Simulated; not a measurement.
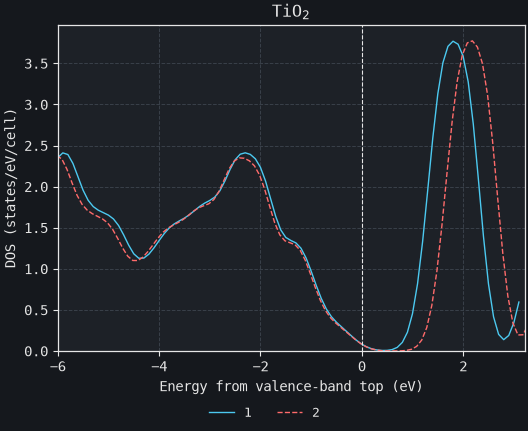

Total densities of states of TiO2 (fluorite type before straining), space group I4/mmm (No. 139), 3 atoms in the primitive cell, relaxed with r2SCAN, then under −5.12 % biaxial xy strain (a = 3.216 Å, c = 4.794 Å (tetragonal axes)), by two methods on the same cell. The DOS curves are built from the levels of the k mesh with Gaussians 0.55 eV wide, which also blur the band edges; ripples of that width can come from the mesh. Each is counted from its own valence-band top.

Q: Which curve is which? The methods: PBE, r2SCAN.

A: 1 is PBE; 2 is r2SCAN. PBE gives a gap of 0.78 eV and r2SCAN gives a gap of 1.16 eV.

Settings. PBE: built-in PAW set, no spin polarisation, no spin-orbit coupling, 10×10×10 k mesh, 420 eV cutoff, Fermi-Dirac smearing of 0.02 eV. r2SCAN: built-in PAW set, no spin polarisation, no spin-orbit coupling, 10×10×10 k mesh, 500 eV cutoff, fixed occupations.

Gaps are the smallest over all k points computed. The cell is at 42 GPa in PBE and 37 GPa in r2SCAN. LDA, GGA and most meta-GGA functionals understate gaps. The cell was built by a generator and needn't be a form met in nature. r2SCAN: the PAW data sets were made with another functional.

Wall time of the runs with 3 atoms in the input: PBE single point, 0.75 s; r2SCAN single point, 1.7 s. They ran on 4 threads (processor not recorded). The times give a sense of scale, and aren't a controlled comparison. The program was a development build.
